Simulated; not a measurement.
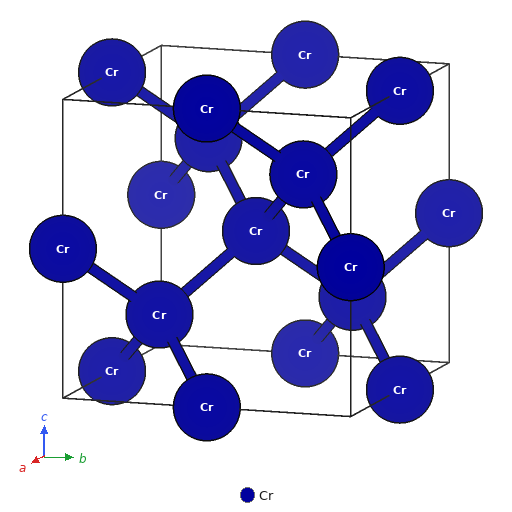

System: Cr, space group Fd-3m (No. 227). The picture shows the conventional cell.

The given structure:
```
Cr
1.0
     0.00000    2.58854    2.58854
     2.58854    0.00000    2.58854
     2.58854    2.58854    0.00000
Cr
2
Direct
  0.12500 0.12500 0.12500
  0.87500 0.87500 0.87500
```

Input of one of the runs behind the figure:
```
crystal:
  lattice:
    - [0.0, 2.5535551129, 2.5535551129]
    - [2.5535551129, 0.0, 2.5535551129]
    - [2.5535551129, 2.5535551129, 0.0]
  atoms:
    - { symbol: Cr, position: [0.125, 0.125, 0.125] }
    - { symbol: Cr, position: [0.875, 0.875, 0.875] }
hamiltonian:
  xc: blyp
  pseudopotentials:
    kind: paw
    paw:
      Cr: "pseudopotentials/Cr.paw"
basis:
  ecutwfc: 420
  fft_grid_basis: typed
kpoints:
  mp_grid: { grid: [12, 12, 12], shift: [0, 0, 0] }
magnetization:
  spin_polarized: false
scf:
  occupations: { method: fermi_dirac, width: 0.1 }
  lower_state_search: "off"
output:
  stress: true
  write_density: true
  write_potential: true
  elf: true
  volumetric_format: npy
```

Launched with:
```bash
dft run input.yaml --threads 2 --pin off --max-ram 5120MiB --backend cpu --events-out ev --progress --plain --runs-dir out
```

Method: plane-wave DFT, scalar-relativistic PAW made under PBE with cores redone for the functional, no dispersion; the given relaxed cell is scaled uniformly, energy at zero smearing counts from the unscaled cell, pressure at the given Fermi-Dirac smearing is positive in compression. Level: BLYP, no spin polarisation.

wave cutoff 420 eV; smearing width 0.1 eV; k mesh 12×12×12.

V(given) is 17.34 Å³/atom.

What does the calculation give for the energy change per atom and pressure against V/V(given)? The V/V(given) takes the values 0.88, 0.92, 0.96, 1.00, 1.04, 1.08, 1.12.

A third-order Birch–Murnaghan fit gives V0 = 17.28 Å³/atom, B0 = 92.4 GPa and B′ = 3.9. The energy change per atom is 82.66 meV at V/V(given) 0.88 and 63.59 meV at 1.12; the lowest computed point is at V/V(given) 1.00 (0.00 meV), and no other minimum shows. The pressure falls from 15.00 GPa at V/V(given) 0.88 to −8.34 GPa at 1.12, and changes sign near 1.00.

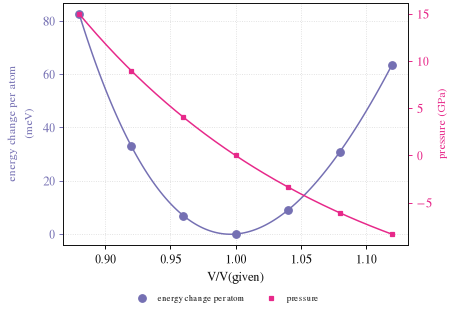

Keep in mind: held non-magnetic: a magnetic state may lie lower.

Timing: 7 timed runs behind this (BLYP equation of state; inputs of 2 atoms) took 0.64 to 1 s of wall time each (median 0.9 s), on 2 threads of Intel Xeon 6975P-C (Granite Rapids). The hosts were shared, and the program was a development build.
